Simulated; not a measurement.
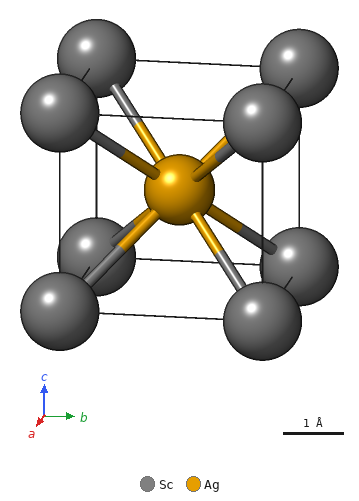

Lattice vibrations of crystalline ScAg (a generated structure), space group Pm-3m (No. 221), at the zone centre. A ball-and-stick model of the cell of the calculation, seen slightly off an axis.

Method: DFT PBE, scalar-relativistic, plane waves, PAW.

Input
```yaml
crystal:
  lattice:
    - [3.4403037551, 0.0, 0.0]
    - [0.0, 3.4403037551, 0.0]
    - [0.0, 0.0, 3.4402090063]
  atoms:
    - { symbol: Sc, position: [0.0, 0.0, 0.0] }
    - { symbol: Ag, position: [0.5, 0.5, 0.5] }
basis:
  ecutwfc: 420
kpoints:
  mp_grid: { grid: [18, 18, 14] }
hamiltonian:
  xc: pbe
scf:
  occupations: { method: fermi_dirac, width: 0.15 }
output:
  eigenvalues: true
phonons:
  method: dfpt
  eigenvectors: true
```

Launched with:
```bash
dft run input.yaml --threads 1 --pin off --max-ram 2048MiB --backend cpu --events-out ev --progress --plain --runs-dir out
```

The frequencies depend somewhat on the k-mesh and the smearing.

**List the optical modes.**

The calculation's cell holds 2 atoms, so there are 3 optical modes, in 1 level. The optical modes span T₁u. No level is unstable.

| level | symmetry | frequency (cm⁻¹) | activity |
| --- | --- | --- | --- |
| 1 | T₁u | 159 | infrared-active |

In this calculation the crystal has no gap, so free carriers would screen its infrared response.

The displacement patterns (one member of each degenerate set):

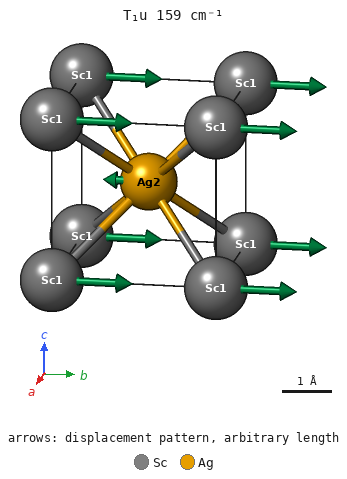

Cost: the PBE phonon run behind this took 6.4 min on one thread of Arm Neoverse V2, with a peak memory of 1.5 GiB. The host was shared with other jobs. The program was a development build.
